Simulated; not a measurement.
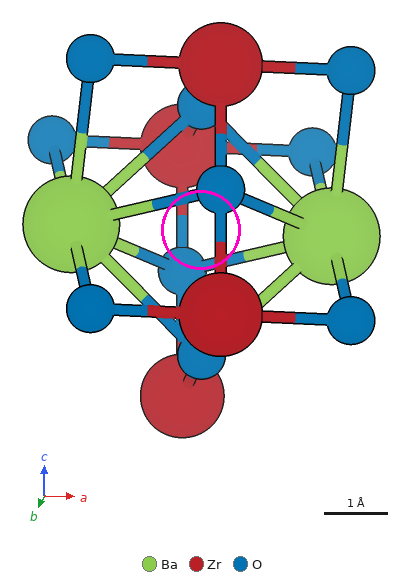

Perfect BaZrO₃. A ball-and-stick model of the atoms within 3.8 Å of one point, seen from a free direction.

These are results of DFT, PBEsol, PAW, plane waves, not measurements. (plane-wave cutoff 420 eV; k-point mesh 1 × 1 × 1; mesh shifted by (0.25, 0.25, 0.25); collinear spin) Fermi-Dirac smearing of 0.01 eV. A uniform background neutralises the charged cell. The axes drawn are those of the host's conventional cell.

An extra fluorine atom is put between the host's atoms (an interstitial) at the ringed place, in charge state +1. The supercell has 40 sites, and the atoms are relaxed at the host's cell.

Q: Predict the relaxed surroundings of the defect.

A: The F atom starts with 2 Ba at 2.08 to 2.10 Å, 4 O at 2.09 Å around its place and ends with 2 O at 2.14 to 2.36 Å, 1 Zr at 2.17 Å, 2 Ba at 2.49 to 2.50 Å. Of the host's atoms, an oxygen atom moves furthest from its site, by 0.84 Å. The F atom itself moves about 0.90 Å from where it was put, the exact value depending on how a shift of the host is counted. The cell's net moment is 2.00 μB.

The relaxed defect, seen from the same direction:

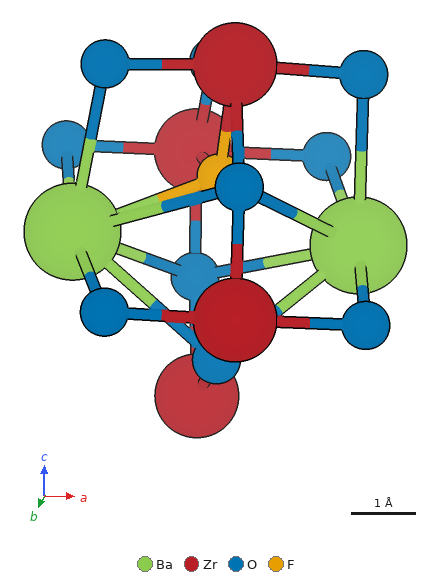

Limits of the set-up: the periodic images lie only 8.4 Å apart, so the values are limited by the cell's size; the cell is charged, on a uniform background, and energies carry no finite-size correction.

Time and hardware: the PBEsol relaxation behind this (41 atoms in its input) took 22 s of wall time on one NVIDIA GB200 GPU, with 8 threads of Arm Neoverse V2. Launch command: `dft run in.yaml --threads 8 --pin off --max-ram 118750MiB --runs-dir r --events-out ev --progress --plain --backend cuda --devices 0, --max-vram 170GiB`. The machine was shared with other jobs. The program was a development build.
